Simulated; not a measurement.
# Mo₃WSe₈: what the fields show

```cif
data_structure
_symmetry_space_group_name_H-M 'P 1'
_symmetry_Int_Tables_number 1
_cell_length_a 3.3041
_cell_length_b 13.1047
_cell_length_c 5.7239
_cell_angle_alpha 90.000
_cell_angle_beta 90.000
_cell_angle_gamma 90.000
_cell_volume 247.84
loop_
_atom_site_label
_atom_site_type_symbol
_atom_site_fract_x
_atom_site_fract_y
_atom_site_fract_z
_atom_site_occupancy
Mo1 Mo 0.00000 0.50000 0.83333 1
Mo2 Mo 0.50000 0.00000 0.66776 1
Se1 Se 0.50000 0.62647 0.66666 1
Se2 Se 0.00000 0.12684 0.83354 1
Se3 Se 0.50000 0.37353 0.66666 1
Se4 Se 0.00000 0.87316 0.83354 1
Mo3 Mo 0.50000 0.50000 0.33334 1
W1 W 0.00000 0.00000 0.16549 1
Se5 Se 0.00000 0.62648 0.16663 1
Se6 Se 0.50000 0.12656 0.33320 1
Se7 Se 0.00000 0.37352 0.16663 1
Se8 Se 0.50000 0.87344 0.33320 1
```

Space group Pmm2; a cell that goes back to a database of computed crystals (as listed there, or changed since), not necessarily the ambient phase; started from the 2H bulk host prototype, which need not be the ambient phase; computed pressure about 3 GPa in this cell; computed without spin polarisation.

The calculation used DFT, PBE, plane waves, PAW.

In a PAW calculation such maps are meaningful between the atoms, not at the nuclei.

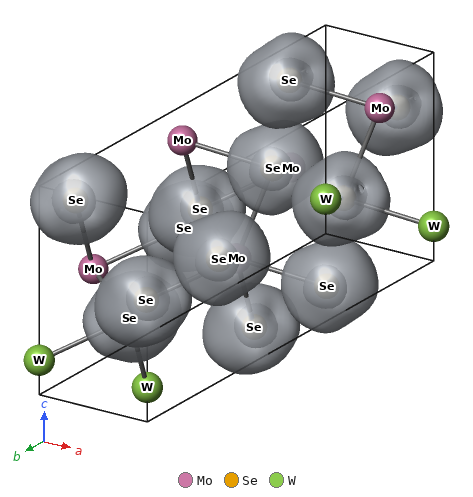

Figure 1. Isosurface of the electron localisation function at 0.65 (grey), seen at an oblique angle. Only the valence region is drawn (cores and ρ < 0.01 e/Å³ removed). Sticks mark near contacts.

**What do the ELF domains correspond to?**

The surface consists of eight regions wrapped around Se (the valence shell of each), counted in one cell of 12 atoms. Regions shared between cells count once. Profiles from the grid: W–Se (2.52 Å): the ELF is about 0.55 at the midpoint. Mo–Se (2.53 Å): the ELF is about 0.50 at the midpoint.

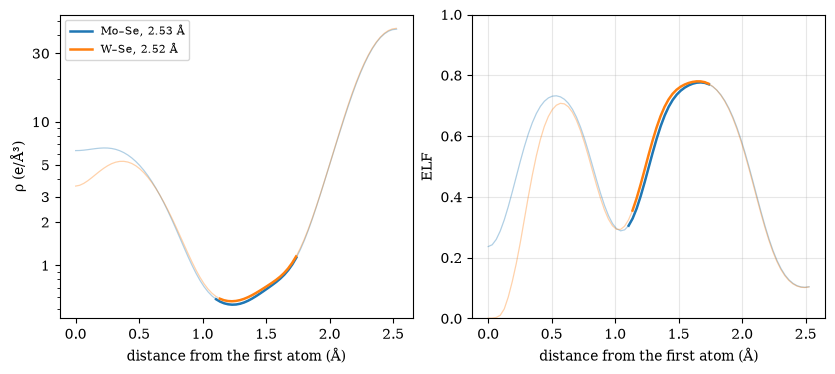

Figure 2. Valence charge density (pseudo) and ELF along straight lines between neighbouring atoms. Thin, pale parts lie inside the atomic spheres.

**What can be read from the curves?**

Mo–Se (2.53 Å): ρ is about 0.53 e/Å³ halfway; the ELF is about 0.50 at the midpoint.
W–Se (2.52 Å): ρ is about 0.56 e/Å³ halfway; the ELF is about 0.55 at the midpoint.

**Does the calculation make it a metal, or give it a gap?**

It is gapped, with a Kohn–Sham gap of 0.90 eV at the computed k-points (the band edges may lie off the mesh, which would make the gap smaller).

Timing: the PBE band structure behind this (12 atoms in its input) took 7.8 s of wall time on one NVIDIA H100 GPU, with 2 threads of AMD EPYC 7R13 (Zen 3). The machine was shared, and the program was a development build.
